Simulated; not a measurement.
## Run report: Si25O48 (charge −1), geometry relaxation (part 1 of 3)

System: Si25O48 (defect cell, 73 atoms in the cell, total charge −1).
Method: DFT, PBEsol, PAW, plane waves.

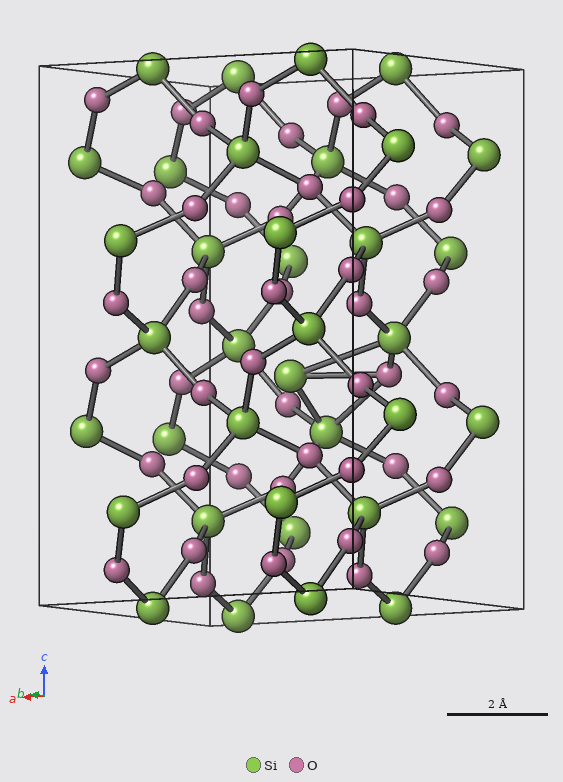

**Figure 1.** The input geometry (ball-and-stick view of the cell of the calculation, seen at an oblique angle).

Summary:

```json
{"quantity": "outcome", "value": "converged"}
{"quantity": "electrons treated", "value": "389"}
{"quantity": "free energy", "value": "−42528.4182 eV"}
{"quantity": "Fermi energy", "value": "7.102 eV"}
{"quantity": "net moment of the cell", "value": "1.00 μB"}
{"quantity": "largest force (length of the vector) at the end", "value": "0.016 eV/Å"}
{"quantity": "hardware", "value": "8 threads of Arm Neoverse-V2, 16 GiB of memory available, shared host"}
{"quantity": "wall time", "value": "10 min (CPU time 79 min)"}
{"quantity": "peak memory", "value": "2.7 GiB"}
```

The k-point mesh may be coarse for a cell of this size, so the results may not be converged.

The input:
```yaml
crystal:
  lattice:
    - [9.901639, 0.000000, 0.000000]
    - [-4.950819, 8.575071, 0.000000]
    - [0.000000, 0.000000, 10.885880]
  atoms:
    - { symbol: Si, position: [0.229286, 0.999012, 0.166999] }
    - { symbol: Si, position: [0.232539, 0.999344, 0.667288] }
    - { symbol: Si, position: [0.235345, 0.500382, 0.166704] }
    - { symbol: Si, position: [0.231020, 0.498336, 0.667454] }
    - { symbol: Si, position: [0.732544, 0.999366, 0.164848] }
    - { symbol: Si, position: [0.738484, 0.003901, 0.667672] }
    - { symbol: Si, position: [0.732804, 0.502712, 0.166726] }
    - { symbol: Si, position: [0.733823, 0.500613, 0.666700] }
    - { symbol: Si, position: [0.000641, 0.238834, 0.337505] }
    - { symbol: Si, position: [0.998567, 0.234448, 0.833101] }
    - { symbol: Si, position: [0.994709, 0.733559, 0.332823] }
    - { symbol: Si, position: [0.000451, 0.733437, 0.831239] }
    - { symbol: Si, position: [0.500448, 0.237297, 0.334590], spin: 0.25 }
    - { symbol: Si, position: [0.497110, 0.233894, 0.835765] }
    - { symbol: Si, position: [0.497408, 0.730169, 0.333021] }
    - { symbol: Si, position: [0.494396, 0.735469, 0.834816] }
    - { symbol: Si, position: [0.264190, 0.265106, 0.000210] }
    - { symbol: Si, position: [0.266695, 0.268301, 0.500827], spin: 0.25 }
    - { symbol: Si, position: [0.262011, 0.766465, 0.998362] }
    - { symbol: Si, position: [0.267944, 0.766126, 0.499054] }
    - { symbol: Si, position: [0.766185, 0.264600, 0.000877] }
    - { symbol: Si, position: [0.764135, 0.266373, 0.502039] }
    - { symbol: Si, position: [0.765826, 0.765879, 0.996331] }
    - { symbol: Si, position: [0.762071, 0.763928, 0.498204] }
    - { symbol: Si, position: [0.538486, 0.376410, 0.434606], spin: 0.25 }
    - { symbol: O, position: [0.203799, 0.132798, 0.105726] }
    - { symbol: O, position: [0.206608, 0.131243, 0.608481] }
    - { symbol: O, position: [0.207415, 0.634461, 0.108740] }
    - { symbol: O, position: [0.206153, 0.631169, 0.611518] }
    - { symbol: O, position: [0.700348, 0.127059, 0.107644] }
    - { symbol: O, position: [0.704435, 0.132400, 0.606161] }
    - { symbol: O, position: [0.706775, 0.632855, 0.106607] }
    - { symbol: O, position: [0.703842, 0.633082, 0.608317] }
    - { symbol: O, position: [0.367932, 0.073005, 0.274296] }
    - { symbol: O, position: [0.366090, 0.070272, 0.772218] }
    - { symbol: O, position: [0.369797, 0.574328, 0.274504] }
    - { symbol: O, position: [0.369146, 0.573771, 0.772232] }
    - { symbol: O, position: [0.867463, 0.074645, 0.270603] }
    - { symbol: O, position: [0.870000, 0.075247, 0.773570] }
    - { symbol: O, position: [0.872060, 0.574561, 0.274158] }
    - { symbol: O, position: [0.867791, 0.574653, 0.776246] }
    - { symbol: O, position: [0.315412, 0.209147, 0.437261], spin: 0.25 }
    - { symbol: O, position: [0.426625, 0.292070, 0.938123] }
    - { symbol: O, position: [0.428905, 0.795831, 0.441688] }
    - { symbol: O, position: [0.432916, 0.799721, 0.938289] }
    - { symbol: O, position: [0.928578, 0.295358, 0.438899] }
    - { symbol: O, position: [0.924072, 0.292929, 0.939205] }
    - { symbol: O, position: [0.925601, 0.792563, 0.441022] }
    - { symbol: O, position: [0.927735, 0.794201, 0.942760] }
    - { symbol: O, position: [0.134005, 0.202315, 0.393376] }
    - { symbol: O, position: [0.132404, 0.207253, 0.893226] }
    - { symbol: O, position: [0.135018, 0.706620, 0.393052] }
    - { symbol: O, position: [0.128694, 0.702489, 0.893198] }
    - { symbol: O, position: [0.638420, 0.207489, 0.391797] }
    - { symbol: O, position: [0.628953, 0.206780, 0.889928] }
    - { symbol: O, position: [0.634576, 0.708643, 0.393838] }
    - { symbol: O, position: [0.637132, 0.710004, 0.893343] }
    - { symbol: O, position: [0.070369, 0.365418, 0.228157] }
    - { symbol: O, position: [0.070448, 0.365122, 0.728341] }
    - { symbol: O, position: [0.076087, 0.867806, 0.227304] }
    - { symbol: O, position: [0.073333, 0.869079, 0.728729] }
    - { symbol: O, position: [0.567588, 0.367022, 0.226920] }
    - { symbol: O, position: [0.574780, 0.368847, 0.727602] }
    - { symbol: O, position: [0.571662, 0.867186, 0.228132] }
    - { symbol: O, position: [0.575654, 0.867770, 0.728349] }
    - { symbol: O, position: [0.292478, 0.423797, 0.055644] }
    - { symbol: O, position: [0.292267, 0.425096, 0.559175] }
    - { symbol: O, position: [0.292573, 0.926499, 0.057702] }
    - { symbol: O, position: [0.293268, 0.924158, 0.562712] }
    - { symbol: O, position: [0.791612, 0.424495, 0.056262] }
    - { symbol: O, position: [0.793884, 0.427927, 0.561121] }
    - { symbol: O, position: [0.794248, 0.924803, 0.062040] }
    - { symbol: O, position: [0.795670, 0.926398, 0.557397] }
  symmetry: { detect: false }
kpoints:
  mp_grid: { grid: [1, 1, 1], shift: [0.25, 0.25, 0.25] }
hamiltonian:
  xc: pbesol
total_charge: -1
magnetization:
  spin_polarized: true
scf:
  occupations: { method: fermi_dirac, width: 0.01 }
relax:
  f_tol: 0.03
  max_steps: 80
  escape_saddle: false
  adjacent_minimum: "off"
output:
  forces: true
  eigenvalues: true
  populations: true
  charged_corrections: { epsilon: 4.5 }
  write_density: true
  write_potential: true
  elf: true
  volumetric_format: npy
```

Command:
```bash
dft run in.yaml --threads 8 --pin off --max-ram 15200MiB --runs-dir r --events-out ev --progress --plain
```

What the program printed:
```
Pseudopotentials: kind: paw
Functional definition: PBEsol
  exchange = pbesol_x
  correlation = pbesol_c
Crystal: 73 atoms, lattice volume = 924.290 Å³
Basis set: ecut = 420 eV, 18049 PW (Γ), exchange–correlation on 144×144×150 points (8 copies of the dense FFT grid, shifted against one another)
Bands: 268, of which v1, the nominal top of the filled ones, is band 195 counted from 1 (194 counted from 0)
Symmetry: 1 space group operations
k-points: 1
Non-local potential: Si, projectors of the file, l = 0: 2, l = 1: 2, l = 2: 2
Non-local potential: O, projectors of the file, l = 0: 2, l = 1: 2, l = 2: 1
PAW form: soft (Blöchl's): semilocal exchange-correlation on the pseudo side does not see the compensation charge
PAW frozen core: Si, regenerated for the run's functional, and the local potential with it (the file was generated under x = pbe(κ = 0.804, μ = 0.2195149727645171), c = pbe(β = 0.06672455060314922))
PAW frozen core: O, regenerated for the run's functional, and the local potential with it (the file was generated under x = pbe(κ = 0.804, μ = 0.2195149727645171), c = pbe(β = 0.06672455060314922))
PAW one-centre angular grid: Si, 110 points (default); XC on 64 Gauss nodes
PAW one-centre angular grid: O, 110 points (default); XC on 64 Gauss nodes
Initial density: superposition of atomic densities (chi_scale 0.1, normalization cell, long waves kept (reshape's long-wave potential 0.37 eV rms))
Starting moments: Σ|m| = 1 μB on 4 of 73 sites
Initial wavefunctions: pseudopotential atomic-orbital guess
Functional: x = pbesol(κ = 0.804, μ = 0.12345679012345678), c = pbesol(β = 0.046)
SCF iter   1: F=—  HF=-42544.773157 eV  |F-HF|=—  |Δ(HF+E_count)|=         —  Δρ=6.00e-2 (↑5.96e-2 ↓6.00e-2)  dr2=1.27e2  dr2_m=1.53e-1  M=1.000 μB ∫|m|=1.038 μB  β_m=0.30  ethr=3.10e-3  ⟨swp⟩=7.0  Hψ=2920  notcnv=0  defer=6
preconditioner: auto → Resta (q_TF=auto, 2.362 Å⁻¹)  ε∞=2.9  [insulator: Δε(μ)=0.211 eV  Ē_g=17.422 eV  σ=0.010 eV  W_gap=1.00  n_scr=212 (ndim 8)  ℏωp=24.0 eV  f_vac=0.005  D(μ)=0.01/eV (n_scr^D=0)  ε∞_Penn≈2.9]
spin=Collinear: Resta preconditioning applied to the charge; magnetization (m = ρ↑ − ρ↓) channel mixes plain (no charge-response kernel on spin).
SCF iter   2: F=—  HF=-42514.790333 eV  |F-HF|=—  |Δ(HF+E_count)|=    3.00e1  Δρ=2.97e-2 (↑2.96e-2 ↓2.97e-2)  dr2=3.27e1  dr2_m=7.04e-2  M=1.000 μB ∫|m|=1.036 μB  β_m=0.30  ethr=3.10e-3  ⟨swp⟩=3.0  Hψ=1045  notcnv=0  defer=128
SCF iter   3: F=—  HF=-42506.698366 eV  |F-HF|=—  |Δ(HF+E_count)|=    8.09e0  Δρ=1.55e-2 (↑1.55e-2 ↓1.55e-2)  dr2=4.69e0  dr2_m=3.12e-2  M=1.000 μB ∫|m|=1.040 μB  β_m=0.30  ethr=3.10e-3  ⟨swp⟩=3.0  Hψ=1021  notcnv=0  defer=136
SCF iter   4: F=—  HF=-42506.032023 eV  |F-HF|=—  |Δ(HF+E_count)|=   6.66e-1  Δρ=3.53e-3 (↑3.20e-3 ↓3.53e-3)  dr2=3.90e-1  dr2_m=1.50e-2  M=1.000 μB ∫|m|=1.053 μB  β_m=0.30  ethr=1.21e-3  ⟨swp⟩=3.5  Hψ=931  notcnv=0  defer=136
SCF iter   5: F=—  HF=-42506.057746 eV  |F-HF|=—  |Δ(HF+E_count)|=   2.57e-2  Δρ=2.10e-3 (↑2.10e-3 ↓1.95e-3)  dr2=1.14e-1  dr2_m=8.08e-3  M=1.000 μB ∫|m|=1.051 μB  β_m=0.30  ethr=1.00e-4  ⟨swp⟩=2.0  Hψ=640  notcnv=0  defer=136
SCF iter   6: F=—  HF=-42506.093340 eV  |F-HF|=—  |Δ(HF+E_count)|=   3.56e-2  Δρ=1.13e-3 (↑1.13e-3 ↓9.48e-4)  dr2=1.75e-2  dr2_m=4.75e-3  M=1.000 μB ∫|m|=1.056 μB  β_m=0.30  ethr=2.94e-5  ⟨swp⟩=3.0  Hψ=660  notcnv=0  defer=136
SCF iter   7: F=—  HF=-42506.110934 eV  |F-HF|=—  |Δ(HF+E_count)|=   1.76e-2  Δρ=7.10e-4 (↑7.10e-4 ↓6.92e-4)  dr2=4.37e-3  dr2_m=2.75e-3  M=1.000 μB ∫|m|=1.060 μB  β_m=0.30  ethr=4.49e-6  ⟨swp⟩=2.5  Hψ=708  notcnv=0  defer=136
SCF iter   8: F=—  HF=-42506.120270 eV  |F-HF|=—  |Δ(HF+E_count)|=   9.34e-3  Δρ=4.63e-4 (↑4.47e-4 ↓4.63e-4)  dr2=7.20e-4  dr2_m=1.59e-3  M=1.000 μB ∫|m|=1.063 μB  β_m=0.30  ethr=1.12e-6  ⟨swp⟩=2.0  Hψ=799  notcnv=0  defer=136
Mixer restart at iter 8: flushing history
spin-set hold released at iteration 8 (site moments contracting): the magnetisation degrees of freedom join the quasi-Newton model from the next iteration; the mixer history was flushed
SCF iter   9: F=—  HF=-42506.122328 eV  |F-HF|=—  |Δ(HF+E_count)|=   2.06e-3  Δρ=3.42e-4 (↑3.40e-4 ↓3.42e-4)  dr2=3.51e-4  dr2_m=9.11e-4  M=1.000 μB ∫|m|=1.067 μB  β_m=0.65  ethr=1.85e-7  ⟨swp⟩=2.5  Hψ=779  notcnv=0  defer=136
SCF iter  10: F=—  HF=-42506.125416 eV  |F-HF|=—  |Δ(HF+E_count)|=   3.09e-3  Δρ=5.96e-5 (↑5.26e-5 ↓5.96e-5)  dr2=6.23e-5  dr2_m=1.38e-5  M=1.000 μB ∫|m|=1.078 μB  β_m=0.64  ethr=9.04e-8  ⟨swp⟩=3.5  Hψ=1041  notcnv=0  defer=136
SCF iter  11: F=—  HF=-42506.125472 eV  |F-HF|=—  |Δ(HF+E_count)|=   5.55e-5  Δρ=2.86e-5 (↑2.33e-5 ↓2.86e-5)  dr2=1.15e-5  dr2_m=3.27e-6  M=1.000 μB ∫|m|=1.080 μB  β_m=0.72  ethr=5.78e-9  ⟨swp⟩=22.0  Hψ=6696  notcnv=0
SCF iter  12: F=—  HF=-42506.125488 eV  |F-HF|=—  |Δ(HF+E_count)|=   1.67e-5  Δρ=1.14e-5 (↑1.14e-5 ↓1.09e-5)  dr2=1.49e-6  dr2_m=7.06e-7  M=1.000 μB ∫|m|=1.080 μB  β_m=0.80  ethr=2.95e-9  ⟨swp⟩=12.5  Hψ=4259  notcnv=0
SCF iter  13: F=—  HF=-42506.125492 eV  |F-HF|=—  |Δ(HF+E_count)|=   4.05e-6  Δρ=5.32e-6 (↑4.82e-6 ↓5.32e-6)  dr2=3.80e-7  dr2_m=1.16e-7  M=1.000 μB ∫|m|=1.081 μB  β_m=0.78  ethr=3.83e-10  ⟨swp⟩=12.0  Hψ=3932  notcnv=0
SCF iter  14: F=-42506.125493 eV  HF=-42506.125493 eV  |F-HF|=3.21e-8  |Δ(HF+E_count)|=   4.60e-7  Δρ=1.87e-6 (↑1.66e-6 ↓1.87e-6)  dr2=2.18e-8  dr2_m=2.06e-8  M=1.000 μB ∫|m|=1.081 μB  ethr=9.78e-11  ⟨swp⟩=10.5  Hψ=3446  notcnv=0
SCF 1 converged in 14 iterations: F = -42506.125493 eV  dr2 = 2.18e-8
  greatest PAW one-centre occupation: 0.924 electrons in one spin orbital (limit 2), on the O atom at site 41 (counted from 0), in its partial waves of l = 0
relax step   1: F+E_penalty+E_count = -42506.12549288 eV  Δ(F+E_penalty+E_count) = +0.000e0 eV  max|allowed force component| = 4.878e1 eV/Å  Δτ_max = 0.0000 Å  (14 SCF iters, dr2 threshold 2.25e-5 eV, accepted)
Initial density: handed on by an earlier stage of this run
Starting moments: Σ|m| = 1 μB on 4 of 73 sites; this step starts from the density that it was given
Initial wavefunctions: those handed on with the density
iter 1 solved again at ethr=8.03e-4 eV; its pass at ethr=3.10e-3 eV (dr2=3.12e0 eV) is discarded
SCF iter   1: F=—  HF=-42522.430585 eV  |F-HF|=—  |Δ(HF+E_count)|=         —  Δρ=9.88e-3 (↑9.87e-3 ↓9.88e-3)  dr2=3.12e0  dr2_m=1.75e-2  M=1.000 μB ∫|m|=1.080 μB  β_m=0.30  ethr=8.03e-4  ⟨swp⟩=1.0  Hψ=2377  notcnv=0  defer=136
preconditioner: auto → Resta (q_TF=auto, 2.362 Å⁻¹)  ε∞=3.1  [insulator: Δε(μ)=0.795 eV  Ē_g=16.465 eV  σ=0.010 eV  W_gap=1.00  n_scr=212 (ndim 8)  ℏωp=24.1 eV  f_vac=0.097  D(μ)=0.00/eV (n_scr^D=0)  ε∞_Penn≈3.1]
spin=Collinear: Resta preconditioning applied to the charge; magnetization (m = ρ↑ − ρ↓) channel mixes plain (no charge-response kernel on spin).
SCF iter   2: F=—  HF=-42521.854805 eV  |F-HF|=—  |Δ(HF+E_count)|=   5.76e-1  Δρ=5.86e-3 (↑5.86e-3 ↓5.86e-3)  dr2=8.53e-1  dr2_m=7.66e-3  M=1.000 μB ∫|m|=1.078 μB  β_m=0.44  ethr=8.02e-4  ⟨swp⟩=3.0  Hψ=711  notcnv=0  defer=136
SCF iter   3: F=—  HF=-42521.642406 eV  |F-HF|=—  |Δ(HF+E_count)|=   2.12e-1  Δρ=2.11e-3 (↑2.11e-3 ↓2.11e-3)  dr2=9.75e-2  dr2_m=1.27e-3  M=1.000 μB ∫|m|=1.076 μB  β_m=0.49  ethr=2.19e-4  ⟨swp⟩=3.0  Hψ=929  notcnv=0  defer=136
relax step   2: F+E_penalty+E_count = -42521.62540472 eV  Δ(F+E_penalty+E_count) = -1.550e1 eV  max|allowed force component| = 1.565e1 eV/Å  Δτ_max = 0.1948 Å  (7 SCF iters, dr2 threshold 1.00e-4 eV, accepted)
preconditioner: auto → Resta (q_TF=auto, 2.362 Å⁻¹)  ε∞=3.1  [insulator: Δε(μ)=0.887 eV  Ē_g=16.469 eV  σ=0.010 eV  W_gap=1.00  n_scr=212 (ndim 8)  ℏωp=24.1 eV  f_vac=0.095  D(μ)=0.00/eV (n_scr^D=0)  ε∞_Penn≈3.1]
spin=Collinear: Resta preconditioning applied to the charge; magnetization (m = ρ↑ − ρ↓) channel mixes plain (no charge-response kernel on spin).
relax step   3: F+E_penalty+E_count = -42525.38724656 eV  Δ(F+E_penalty+E_count) = -3.762e0 eV  max|allowed force component| = 6.221e0 eV/Å  Δτ_max = 0.1994 Å  (6 SCF iters, dr2 threshold 1.00e-4 eV, accepted)
preconditioner: auto → Resta (q_TF=auto, 2.362 Å⁻¹)  ε∞=3.1  [insulator: Δε(μ)=0.830 eV  Ē_g=16.450 eV  σ=0.010 eV  W_gap=1.00  n_scr=212 (ndim 8)  ℏωp=24.1 eV  f_vac=0.095  D(μ)=0.00/eV (n_scr^D=0)  ε∞_Penn≈3.1]
spin=Collinear: Resta preconditioning applied to the charge; magnetization (m = ρ↑ − ρ↓) channel mixes plain (no charge-response kernel on spin).
relax step   4: F+E_penalty+E_count = -42526.71888135 eV  Δ(F+E_penalty+E_count) = -1.332e0 eV  max|allowed force component| = 2.908e0 eV/Å  Δτ_max = 0.2000 Å  (7 SCF iters, dr2 threshold 1.00e-4 eV, accepted)
preconditioner: auto → Resta (q_TF=auto, 2.362 Å⁻¹)  ε∞=3.1  [insulator: Δε(μ)=0.815 eV  Ē_g=16.434 eV  σ=0.010 eV  W_gap=1.00  n_scr=212 (ndim 8)  ℏωp=24.1 eV  f_vac=0.095  D(μ)=0.00/eV (n_scr^D=0)  ε∞_Penn≈3.1]
spin=Collinear: Resta preconditioning applied to the charge; magnetization (m = ρ↑ − ρ↓) channel mixes plain (no charge-response kernel on spin).
relax step   5: F+E_penalty+E_count = -42527.17603359 eV  Δ(F+E_penalty+E_count) = -4.572e-1 eV  max|allowed force component| = 1.697e0 eV/Å  Δτ_max = 0.2000 Å  (7 SCF iters, dr2 threshold 1.00e-4 eV, accepted)
preconditioner: auto → Resta (q_TF=auto, 2.362 Å⁻¹)  ε∞=3.2  [insulator: Δε(μ)=0.755 eV  Ē_g=16.410 eV  σ=0.010 eV  W_gap=1.00  n_scr=212 (ndim 8)  ℏωp=24.1 eV  f_vac=0.095  D(μ)=0.00/eV (n_scr^D=0)  ε∞_Penn≈3.2]
spin=Collinear: Resta preconditioning applied to the charge; magnetization (m = ρ↑ − ρ↓) channel mixes plain (no charge-response kernel on spin).
relax step   6: F+E_penalty+E_count = -42527.47795787 eV  Δ(F+E_penalty+E_count) = -3.019e-1 eV  max|allowed force component| = 4.667e-1 eV/Å  Δτ_max = 0.2000 Å  (7 SCF iters, dr2 threshold 1.00e-4 eV, accepted)
preconditioner: auto → Resta (q_TF=auto, 2.362 Å⁻¹)  ε∞=3.2  [insulator: Δε(μ)=0.857 eV  Ē_g=16.413 eV  σ=0.010 eV  W_gap=1.00  n_scr=212 (ndim 8)  ℏωp=24.1 eV  f_vac=0.095  D(μ)=0.00/eV (n_scr^D=0)  ε∞_Penn≈3.2]
spin=Collinear: Resta preconditioning applied to the charge; magnetization (m = ρ↑ − ρ↓) channel mixes plain (no charge-response kernel on spin).
relax step   7: F+E_penalty+E_count = -42527.55747395 eV  Δ(F+E_penalty+E_count) = -7.952e-2 eV  max|allowed force component| = 5.009e-1 eV/Å  Δτ_max = 0.0329 Å  (7 SCF iters, dr2 threshold 1.65e-5 eV, accepted)
preconditioner: auto → Resta (q_TF=auto, 2.362 Å⁻¹)  ε∞=3.1  [insulator: Δε(μ)=0.857 eV  Ē_g=16.454 eV  σ=0.010 eV  W_gap=1.00  n_scr=212 (ndim 8)  ℏωp=24.1 eV  f_vac=0.097  D(μ)=0.00/eV (n_scr^D=0)  ε∞_Penn≈3.1]
spin=Collinear: Resta preconditioning applied to the charge; magnetization (m = ρ↑ − ρ↓) channel mixes plain (no charge-response kernel on spin).
relax step   8: F+E_penalty+E_count = -42527.64361117 eV  Δ(F+E_penalty+E_count) = -8.614e-2 eV  max|allowed force component| = 6.536e-1 eV/Å  Δτ_max = 0.2000 Å  (8 SCF iters, dr2 threshold 1.90e-5 eV, accepted)
preconditioner: auto → Resta (q_TF=auto, 2.362 Å⁻¹)  ε∞=3.2  [insulator: Δε(μ)=0.812 eV  Ē_g=16.426 eV  σ=0.010 eV  W_gap=1.00  n_scr=212 (ndim 8)  ℏωp=24.1 eV  f_vac=0.096  D(μ)=0.00/eV (n_scr^D=0)  ε∞_Penn≈3.2]
spin=Collinear: Resta preconditioning applied to the charge; magnetization (m = ρ↑ − ρ↓) channel mixes plain (no charge-response kernel on spin).
relax step   9: F+E_penalty+E_count = -42527.62252065 eV  Δ(F+E_penalty+E_count) = +2.109e-2 eV  max|allowed force component| = 9.979e-1 eV/Å  Δτ_max = 0.2000 Å  (7 SCF iters, dr2 threshold 1.00e-4 eV, rejected (line search))
preconditioner: auto → Resta (q_TF=auto, 2.362 Å⁻¹)  ε∞=3.1  [insulator: Δε(μ)=0.844 eV  Ē_g=16.448 eV  σ=0.010 eV  W_gap=1.00  n_scr=212 (ndim 8)  ℏωp=24.1 eV  f_vac=0.097  D(μ)=0.00/eV (n_scr^D=0)  ε∞_Penn≈3.1]
spin=Collinear: Resta preconditioning applied to the charge; magnetization (m = ρ↑ − ρ↓) channel mixes plain (no charge-response kernel on spin).
relax step  10: F+E_penalty+E_count = -42527.71913856 eV  Δ(F+E_penalty+E_count) = -7.553e-2 eV  max|allowed force component| = 5.010e-1 eV/Å  Δτ_max = 0.0973 Å  (10 SCF iters, accepted)
preconditioner: auto → Resta (q_TF=auto, 2.362 Å⁻¹)  ε∞=3.1  [insulator: Δε(μ)=0.833 eV  Ē_g=16.463 eV  σ=0.010 eV  W_gap=1.00  n_scr=212 (ndim 8)  ℏωp=24.1 eV  f_vac=0.098  D(μ)=0.00/eV (n_scr^D=0)  ε∞_Penn≈3.1]
spin=Collinear: Resta preconditioning applied to the charge; magnetization (m = ρ↑ − ρ↓) channel mixes plain (no charge-response kernel on spin).
```
